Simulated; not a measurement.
## TiO: geometry relaxation

TiO (Pm-3m, 2 atoms in the cell), computed with DFT r2SCAN, scalar-relativistic, plane waves, PAW, no spin polarisation.

The structure was made by swapping elements on the sites of another compound; it need not be a known phase. It belongs to a series of runs on one base structure; here: caesium chloride type (Pm-3m, No. 221). Figures and captions count atoms from 1; the log counts them from 0 in places.

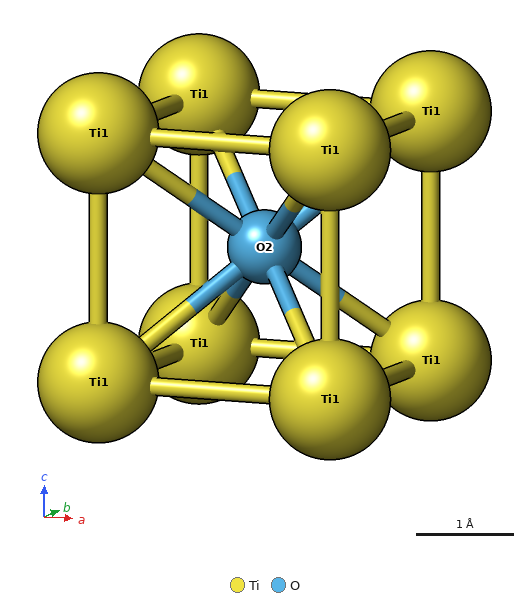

Figure 1. The starting structure (ball-and-stick view of the cell of the calculation, seen slightly off an axis; atoms are numbered from 1 in the order of the input). Near neighbours in the crystal (not all of them lie inside the picture): Ti has 8 O at 2.27 Å and 6 Ti at 2.62 Å; O has 8 Ti at 2.27 Å.

## Input
```yaml
crystal:
  lattice:
    - [2.6206169662, 0.0, 0.0]
    - [0.0, 2.6206169662, 0.0]
    - [0.0, 0.0, 2.6206169662]
  atoms:
    - { symbol: Ti, position: [0.0, 0.0, 0.0] }
    - { symbol: O, position: [0.5, 0.5, 0.5] }
basis:
  ecutwfc: 500
kpoints:
  mp_grid: { grid: [20, 20, 20] }
hamiltonian:
  xc: r2scan
scf:
  occupations: { method: gaussian, width: 0.1 }
output:
  forces: true
  stress: true
  eigenvalues: true
  write_density: true
  write_potential: true
  elf: true
  volumetric_format: npy
relax:
  adjacent_minimum: "off"
  f_tol: 0.01
  max_steps: 80
  cell: { stress_tol: 0.05 }
```

Machine: 1 thread of Intel Xeon (Granite Rapids), 192 GiB of memory available, shared host.

Command:
```bash
dft run input.yaml --threads 1 --pin off --max-ram 2560MiB --backend cpu --events-out ev --progress --plain --runs-dir out
```

## Output
```
Engine: dft, x86_64-unknown-linux-gnu
Pseudopotentials: kind: paw
Pseudopotential: Ti, paw, valence charge 12, recommended cutoff 500 eV (meta_gga), Ti.paw
Pseudopotential: O, paw, valence charge 6, recommended cutoff 500 eV (meta_gga), O.paw
Functional definition: r2SCAN
  parameter k0 = 0.174
  parameter k1 = 0.065
  parameter a1 = 4.9479
  exchange = r2scan_x(k0 = k0, k1 = k1, a1 = a1)
  correlation = r2scan_c
Crystal: 2 atoms, lattice volume = 17.997 Å³
Basis set: ecut = 500 eV, 461 PW (Γ), exchange–correlation on 80×80×80 points (64 copies of the dense FFT grid, shifted against one another)
Bands: 13, of which v1, the nominal top of the filled ones, is band 9 counted from 1 (8 counted from 0)
Symmetry: 48 space group operations
Space group: Pm-3m (ITA 221), of the structure as read, at distance tolerance 2.6e-5 Å
k-points: 286 of 8000
Non-local potential: Ti, projectors of the file, l = 0: 3, l = 1: 2, l = 2: 3, l = 3: 1
Non-local potential: O, projectors of the file, l = 0: 2, l = 1: 2, l = 2: 1
PAW form: soft (Blöchl's): semilocal exchange-correlation on the pseudo side does not see the compensation charge
PAW frozen core: Ti, regenerated for the run's functional (the file was generated under x = pbe(κ = 0.804, μ = 0.2195149727645171), c = pbe(β = 0.06672455060314922))
PAW frozen core: O, regenerated for the run's functional (the file was generated under x = pbe(κ = 0.804, μ = 0.2195149727645171), c = pbe(β = 0.06672455060314922))
PAW one-centre angular grid: Ti, 590 points (default); XC on 160 Gauss nodes
PAW one-centre angular grid: O, 302 points (default); XC on 160 Gauss nodes
Initial density: superposition of atomic densities (neutral atoms: chi_scale 0, normalization atom), corrected by the library's trained network
Initial wavefunctions: pseudopotential atomic-orbital guess
Functional: x = r2scan, c = r2scan; τ floored in thin density (d = 2e-4 eV/Å³)
SCF iter   1: F=—  HF=-3074.744083 eV  |F-HF|=—  |Δ(HF+E_count)|=         —  Δρ=2.86e-2  dr2=1.75e-1  dr2_τ=1.30e-1  ethr=1.77e-3  ⟨swp⟩=4.8  Hψ=18648  notcnv=0
preconditioner: auto → none  [metal: Δε(μ)=0.076 eV  Ē_g=11.789 eV  σ=0.100 eV  W_gap=0.41  n_scr=6 (ndim 8)  ℏωp=27.7 eV  f_vac=0.000  D(μ)=0.20/eV (n_scr^D=0)  sad-step TF]
SCF iter   2: F=—  HF=-3074.862770 eV  |F-HF|=—  |Δ(HF+E_count)|=   1.19e-1  Δρ=1.09e-2  dr2=2.21e-2  dr2_τ=2.83e-3  ethr=9.74e-4  ⟨swp⟩=2.9  Hψ=8392  notcnv=0  defer=35
SCF iter   3: F=—  HF=-3074.860288 eV  |F-HF|=—  |Δ(HF+E_count)|=   2.48e-3  Δρ=5.87e-3  dr2=2.61e-3  dr2_τ=5.03e-4  ethr=1.23e-4  ⟨swp⟩=2.2  Hψ=6097  notcnv=0  defer=35
SCF iter   4: F=—  HF=-3074.860462 eV  |F-HF|=—  |Δ(HF+E_count)|=   1.74e-4  Δρ=2.06e-3  dr2=6.67e-4  dr2_τ=6.44e-5  ethr=1.45e-5  ⟨swp⟩=2.0  Hψ=6626  notcnv=0  defer=35
SCF iter   5: F=—  HF=-3074.860355 eV  |F-HF|=—  |Δ(HF+E_count)|=   1.07e-4  Δρ=9.53e-4  dr2=1.51e-4  dr2_τ=5.34e-6  ethr=3.70e-6  ⟨swp⟩=2.0  Hψ=5996  notcnv=0  defer=35
SCF iter   6: F=—  HF=-3074.860347 eV  |F-HF|=—  |Δ(HF+E_count)|=   7.82e-6  Δρ=2.22e-4  dr2=8.92e-6  dr2_τ=8.46e-7  ethr=8.38e-7  ⟨swp⟩=2.0  Hψ=5115  notcnv=0  defer=35
SCF iter   7: F=—  HF=-3074.860343 eV  |F-HF|=—  |Δ(HF+E_count)|=   3.76e-6  Δρ=7.67e-5  dr2=1.06e-6  dr2_τ=2.48e-8  ethr=4.95e-8  ⟨swp⟩=2.1  Hψ=4820  notcnv=0  defer=33
SCF iter   8: F=-3074.860343 eV  HF=-3074.860343 eV  |F-HF|=1.07e-8  |Δ(HF+E_count)|=   2.08e-7  Δρ=8.89e-6  dr2=1.41e-8  dr2_τ=3.32e-10  ethr=5.56e-10  ⟨swp⟩=6.5  Hψ=19660  notcnv=0
SCF 1 converged in 8 iterations: F = -3074.860343 eV  dr2 = 1.41e-8
  greatest PAW one-centre occupation: 1.003 electrons in one spin orbital (limit 2), on the Ti atom at site 0 (counted from 0), in its partial waves of l = 1
relax step   1: F+E_penalty+E_count = -3074.86034279 eV  Δ(F+E_penalty+E_count) = +0.000e0 eV  max|allowed force component| = 4.076e-30 eV/Å  Δτ_max = 0.0000 Å  P = +0.811 GPa  Ω = 17.997 Å³  (8 SCF iters, dr2 threshold 1.00e-7 eV, accepted)
Crystal: 2 atoms, lattice volume = 18.038 Å³
Initial density: handed on by an earlier stage of this run
Initial wavefunctions: those handed on with the density
iter 1 solved again at ethr=3.13e-8 eV; its pass at ethr=3.10e-3 eV (dr2=5.63e-6 eV) is discarded
SCF iter   1: F=—  HF=-3074.860350 eV  |F-HF|=—  |Δ(HF+E_count)|=         —  Δρ=1.79e-4  dr2=5.20e-6  dr2_τ=7.25e-5  ethr=3.13e-8  ⟨swp⟩=2.0  Hψ=21122  notcnv=0
preconditioner: auto → none  [metal: Δε(μ)=0.027 eV  Ē_g=11.274 eV  σ=0.100 eV  W_gap=0.15  n_scr=6 (ndim 8)  ℏωp=27.6 eV  f_vac=0.000  D(μ)=0.24/eV (n_scr^D=0)]
SCF iter   2: F=—  HF=-3074.860433 eV  |F-HF|=—  |Δ(HF+E_count)|=   8.28e-5  Δρ=2.19e-4  dr2=5.98e-6  dr2_τ=8.47e-7  ethr=2.89e-8  ⟨swp⟩=2.0  Hψ=6245  notcnv=0
SCF iter   3: F=—  HF=-3074.860432 eV  |F-HF|=—  |Δ(HF+E_count)|=   9.67e-7  Δρ=7.37e-5  dr2=4.58e-7  dr2_τ=1.04e-7  ethr=2.89e-8  ⟨swp⟩=2.0  Hψ=4830  notcnv=0
SCF iter   4: F=—  HF=-3074.860433 eV  |F-HF|=—  |Δ(HF+E_count)|=   5.45e-7  Δρ=4.25e-5  dr2=2.28e-7  dr2_τ=2.16e-8  ethr=1.11e-9  ⟨swp⟩=8.6  Hψ=23618  notcnv=0
SCF iter   5: F=-3074.860433 eV  HF=-3074.860433 eV  |F-HF|=2.17e-8  |Δ(HF+E_count)|=   6.28e-8  Δρ=1.56e-5  dr2=3.12e-8  dr2_τ=2.03e-9  ethr=1.11e-9  ⟨swp⟩=6.9  Hψ=17335  notcnv=0
SCF 2 converged in 5 iterations: F = -3074.860433 eV  dr2 = 3.12e-8
relax step   2: F+E_penalty+E_count = -3074.86043280 eV  Δ(F+E_penalty+E_count) = -9.002e-5 eV  max|allowed force component| = 4.799e-30 eV/Å  Δτ_max = 0.0000 Å  P = +0.250 GPa  Ω = 18.038 Å³  energy of the carried Pulay correction = -4.441e-5 eV  (5 SCF iters, dr2 threshold 2.00e-7 eV, accepted)
Crystal: 2 atoms, lattice volume = 18.056 Å³
iter 1 solved again at ethr=7.90e-9 eV; its pass at ethr=3.10e-3 eV (dr2=1.42e-6 eV) is discarded
SCF iter   1: F=—  HF=-3074.860411 eV  |F-HF|=—  |Δ(HF+E_count)|=         —  Δρ=8.97e-5  dr2=1.39e-6  dr2_τ=1.43e-5  ethr=7.90e-9  ⟨swp⟩=2.1  Hψ=21023  notcnv=0
preconditioner: auto → none  [metal: Δε(μ)=0.027 eV  Ē_g=11.266 eV  σ=0.100 eV  W_gap=0.15  n_scr=6 (ndim 8)  ℏωp=27.6 eV  f_vac=0.000  D(μ)=0.24/eV (n_scr^D=0)]
SCF iter   2: F=—  HF=-3074.860428 eV  |F-HF|=—  |Δ(HF+E_count)|=   1.64e-5  Δρ=1.10e-4  dr2=1.55e-6  dr2_τ=2.28e-7  ethr=7.71e-9  ⟨swp⟩=2.0  Hψ=6060  notcnv=0
SCF iter   3: F=-3074.860427 eV  HF=-3074.860427 eV  |F-HF|=1.00e-7  |Δ(HF+E_count)|=   2.77e-7  Δρ=3.80e-5  dr2=1.16e-7  dr2_τ=2.35e-8  ethr=8.70e-10  ⟨swp⟩=6.2  Hψ=19457  notcnv=0
SCF 3 converged in 3 iterations: F = -3074.860427 eV  dr2 = 1.16e-7
relax step   3: F+E_penalty+E_count = -3074.86042734 eV  Δ(F+E_penalty+E_count) = +5.467e-6 eV  max|allowed force component| = 1.315e-30 eV/Å  Δτ_max = 0.0000 Å  P = -0.000 GPa  Ω = 18.056 Å³  energy of the carried Pulay correction = -6.427e-5 eV  (3 SCF iters, dr2 threshold 1.57e-7 eV, accepted)
Initial wavefunctions: pseudopotential atomic-orbital guess (no wavefunctions were taken with the density)
iter 1 solved again at ethr=2.52e-9 eV; its pass at ethr=3.10e-3 eV (dr2=4.53e-7 eV) is discarded
SCF iter   1: F=—  HF=-3074.860489 eV  |F-HF|=—  |Δ(HF+E_count)|=         —  Δρ=4.01e-5  dr2=1.18e-7  dr2_τ=4.49e-8  ethr=2.52e-9  ⟨swp⟩=2.9  Hψ=27739  notcnv=0
preconditioner: auto → none  [metal: Δε(μ)=0.027 eV  Ē_g=11.265 eV  σ=0.100 eV  W_gap=0.15  n_scr=6 (ndim 8)  ℏωp=27.6 eV  f_vac=0.000  D(μ)=0.24/eV (n_scr^D=0)]
SCF iter   2: F=—  HF=-3074.860489 eV  |F-HF|=—  |Δ(HF+E_count)|=   8.31e-8  Δρ=1.88e-5  dr2=2.16e-8  dr2_τ=8.11e-9  ethr=6.58e-10  ⟨swp⟩=2.5  Hψ=5567  notcnv=0
SCF iter   3: F=—  HF=-3074.860489 eV  |F-HF|=—  |Δ(HF+E_count)|=   3.85e-8  Δρ=8.99e-6  dr2=1.06e-8  dr2_τ=1.51e-9  ethr=1.20e-10  ⟨swp⟩=2.0  Hψ=5075  notcnv=0
SCF iter   4: F=—  HF=-3074.860489 eV  |F-HF|=—  |Δ(HF+E_count)|=  9.46e-11  Δρ=3.24e-6  dr2=1.37e-9  dr2_τ=2.31e-10  ethr=5.90e-11  ⟨swp⟩=2.0  Hψ=5094  notcnv=0
SCF iter   5: F=—  HF=-3074.860489 eV  |F-HF|=—  |Δ(HF+E_count)|=  8.82e-11  Δρ=6.85e-7  dr2=3.58e-11  dr2_τ=4.58e-12  ethr=7.59e-12  ⟨swp⟩=2.1  Hψ=4823  notcnv=0
SCF iter   6: F=-3074.860489 eV  HF=-3074.860489 eV  |F-HF|=4.55e-13  |Δ(HF+E_count)|=  6.37e-12  Δρ=5.82e-8  dr2=1.76e-13  dr2_τ=3.03e-14  ethr=1.00e-12  ⟨swp⟩=5.1  Hψ=13646  notcnv=0
SCF 4 converged in 6 iterations: F = -3074.860489 eV  dr2 = 1.76e-13
relax step   4: F+E_penalty+E_count = -3074.86048920 eV  Δ(F+E_penalty+E_count) = -6.187e-5 eV  max|allowed force component| = 1.814e-29 eV/Å  Δτ_max = 0.0000 Å  P = +0.001 GPa  Ω = 18.056 Å³  stress off target by 1.31e-3 GPa  SCF on the basis re-selected at this cell (its energy is not comparable with the rows above)  (6 SCF iters)
```

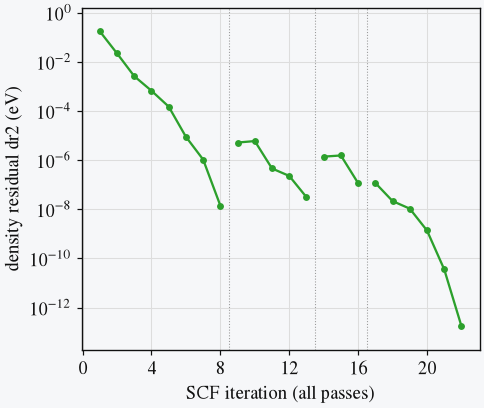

Figure 2. Convergence of the self-consistent field: density residual dr2 against the SCF iteration. The dotted lines part the SCF passes of the relaxation: geometry steps, rejected trials and re-solves on a re-selected basis. The passes take 8, 5, 3 and 6 iterations.

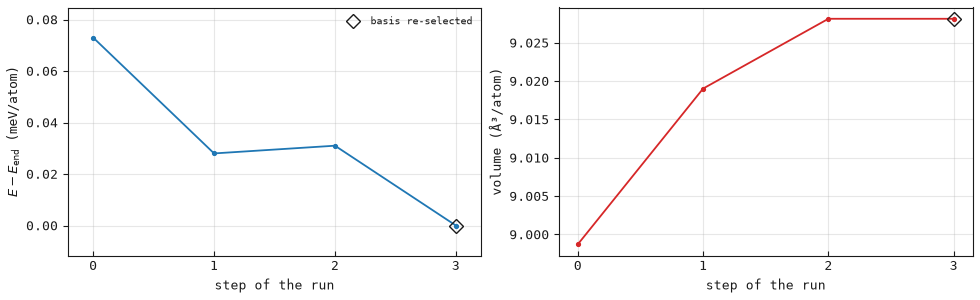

Figure 3. Progress of the relaxation, step by step (the first geometry is step 0 here and step 1 in the log). No atom moves by more than 0.005 Å relative to the cell. The energy falls by next to nothing (0.0 meV per atom) in 2 geometry steps. All forces vanish by symmetry, so only the cell relaxes. Pressure: 0.81 GPa at the start and 0.00 GPa at the end. A last SCF at the same geometry on a re-selected plane-wave basis shifts the energy by next to nothing (0.0 meV per atom).

```
basis re-selected at this cell: Δ(F+E_penalty+E_count) = -6.187e-5 eV, ΔP = +0.002 GPa vs the last step (what re-selecting the basis moved, of the pressure what is left beyond the Pulay correction that the steps carried, after the strain that the cell walked since its last selection, with what the two solves' SCF thresholds leave and, on support functions, any second-order correction that the steps lacked; it is no measure of the basis error at this ecutwfc). This SCF's stress stands 1.31e-3 GPa from its target on what of the cell is left free (relax.cell.stress_tol is 5.00e-2 GPa) and its largest allowed force component is 1.81e-29 eV/Å (relax.f_tol is 1.00e-2 eV/Å): within both
SCF converged after 6 iterations
Free energy (F): -3074.860489 eV
Harris-Foulkes:  -3074.860489 eV  (|F-HF|=4.55e-13)
Internal energy: -3074.859306 eV  (E = F + TS)
E sigma→0 (E₀):  -3074.859898 eV
Entropy (-TS):   -0.001183 eV (-0.591 meV/atom)
Fermi energy:    18.750461 eV
--- Per-component energies (eV) ---
  E_band       = -86.256945
  E_kinetic    = 455.841830
  E_local      = -810.245786  (includes V_loc(G=0)·N_el)
  E_nonlocal   = 57.590765
  E_hartree    = 328.070603
  E_xc         = -168.638991
  E_vxc        = -241.318298  (∫ρ·V_xc dr)
  E_paw        = -1218.677038  (= ΣΔE_a)
  E_vpaw       = -220.004360  (= ΣTr[D̂ρ^β])
  E_aug_tail   = 0.000999  (compensation charges beyond the density's cutoff)
  E_vtau       = 15.736697  (kinetic-family band-sum trace: ∫τ·v_τ [+ j·A + Jᵃ·Aᵃ] dr)
  E_ewald      = -1718.516289
  E_core_change = -0.285398  (= ΣΔE_core)
  E_smearing   = -0.001183  (= −TS)
  E_closure    = -0.000000  (closes the sum)
  Σ components = -3074.860489   (vs F -3074.860489, Δ=0.00e0)
--- Forces (eV/Å), atoms counted from 1 ---
  atom   1  Ti     0.00000000    -0.00000000     0.00000000
  atom   2  O     -0.00000000     0.00000000     0.00000000
  max |Σ_I F_I| component: 3.52e-29 eV/Å
--- Stress (GPa, compression-positive) ---
        0.001308      -0.000000      -0.000000
       -0.000000       0.001308       0.000000
       -0.000000       0.000000       0.001308
  P = ⅓ Tr σ = 0.0013 GPa (0.013 kbar)
--- Band table (eV; the first three rows and the last of 286) ---
  k-point 0: bands = ["-41.4754", "-16.2235", "-16.2235", "-16.2235", "-4.8094", "13.5659", "13.5659", "13.5659", "15.4301", "15.4301", "21.5122", "21.5122", "21.5122"]
  k-point 1: bands = ["-41.4718", "-16.2530", "-16.2210", "-16.2210", "-4.7766", "13.3184", "13.5474", "13.5474", "15.4500", "15.6348", "21.5184", "21.5193", "21.5193"]
  k-point 2: bands = ["-41.4614", "-16.3379", "-16.2140", "-16.2140", "-4.6810", "12.7455", "13.4939", "13.4939", "15.5085", "16.1041", "21.5364", "21.5411", "21.5411"]
  k-point 285: bands = ["-41.0595", "-16.9103", "-16.9103", "-16.9103", "-2.4253", "9.2254", "9.2254", "9.2254", "22.3077", "22.3077", "22.3077", "22.5870", "22.5870"]
--- Relaxed structure (3 steps of the walk, 3 accepted, 1 SCFs on fresh bases) ---
  F+E_penalty+E_count = -3074.86048920 eV   max|allowed force component| = 1.814e-29 eV/Å   (the final SCF, on the basis selected at the relaxed cell)
  cell:  # Å, volume = 18.0563 Å³
    - [2.6234687316128102, -4.734577779951954e-34, 1.6049416203226965e-35]
    - [-4.734577779951954e-34, 2.6234687316128102, 0.0]
    - [0.0, 0.0, 2.6234687316128102]
  atoms:
    - { symbol: Ti, position: [4.899431366041752e-35, -1.5310723018838837e-36, -6.124289207552244e-36] }
    - { symbol: O, position: [0.49999999999999994, 0.49999999999999994, 0.49999999999999994] }
```

## Trajectory as extended XYZ (Å, eV, eV/Å), 4 frames, from step=1 to step=4
```
2
Lattice="2.6206 0.0000 0.0000 0.0000 2.6206 0.0000 0.0000 0.0000 2.6206" Properties=species:S:1:pos:R:3:forces:R:3 step=1 energy=-3074.86034 pressure_GPa=0.81
Ti    0.0000    0.0000    0.0000    0.0000   0.0000   0.0000
O     1.3103    1.3103    1.3103    0.0000   0.0000   0.0000
2
Lattice="2.6226 0.0000 0.0000 0.0000 2.6226 0.0000 0.0000 0.0000 2.6226" Properties=species:S:1:pos:R:3:forces:R:3 step=2 energy=-3074.86043 pressure_GPa=0.25
Ti    0.0000    0.0000    0.0000    0.0000   0.0000   0.0000
O     1.3113    1.3113    1.3113    0.0000   0.0000   0.0000
2
Lattice="2.6235 0.0000 0.0000 0.0000 2.6235 0.0000 0.0000 0.0000 2.6235" Properties=species:S:1:pos:R:3:forces:R:3 step=3 energy=-3074.86043 pressure_GPa=-0.00
Ti    0.0000    0.0000    0.0000    0.0000   0.0000   0.0000
O     1.3117    1.3117    1.3117    0.0000   0.0000   0.0000
2
Lattice="2.6235 0.0000 0.0000 0.0000 2.6235 0.0000 0.0000 0.0000 2.6235" Properties=species:S:1:pos:R:3:forces:R:3 step=4 energy=-3074.86049 pressure_GPa=0.00
Ti    0.0000    0.0000    0.0000    0.0000   0.0000   0.0000
O     1.3117    1.3117    1.3117    0.0000   0.0000   0.0000
```

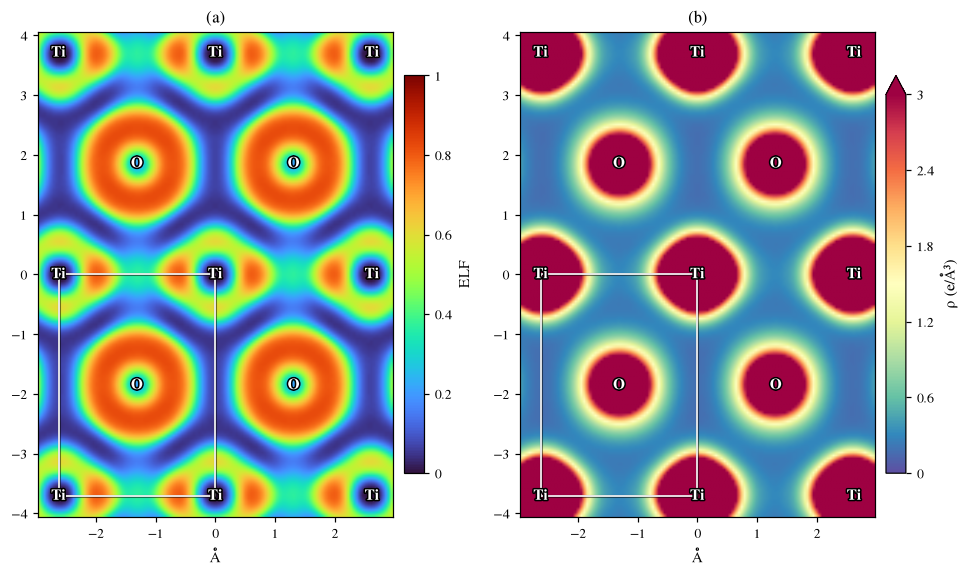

Figure 4. (a) electron localisation function; (b) valence charge density (pseudo) on the (011̄) plane of the conventional cell. Atoms in the plane: Ti and O. Ti–O (2.27 Å): ρ is about 0.3 e/Å³ halfway; the ELF is about 0.10 at the midpoint (no shared pair; the contact is polar). Ti–Ti (2.62 Å): the density is about 0.31 e/Å³ at the midpoint; the ELF is about 0.35 at the midpoint; no localised pair between them. Away from the nuclei the density in this plane falls to 0.17 e/Å³ at its lowest. The strong features right at Ti lie inside the PAW spheres (semicore, d or f shells) and say nothing about bonding. The plotted fields are those of the smooth pseudo-waves, so they aren't physical inside the PAW spheres.

## Results in brief

- outcome: converged
- space group (tolerance 0.01 Å): Pm-3m (221)
- electrons treated: 18
- free energy: −3074.8605 eV
- Fermi energy: 18.750 eV
- gap on the k-point mesh: none (metallic)
- pressure: 0.00 GPa
- final volume: 18.06 Å³
- largest force (length of the vector) at the end: under 0.001 eV/Å
- final cell: a = 2.623 Å, b = 2.623 Å, c = 2.623 Å, α = 90.00°, β = 90.00°, γ = 90.00°
- wall time: 17 s
- peak memory: 0.49 GiB
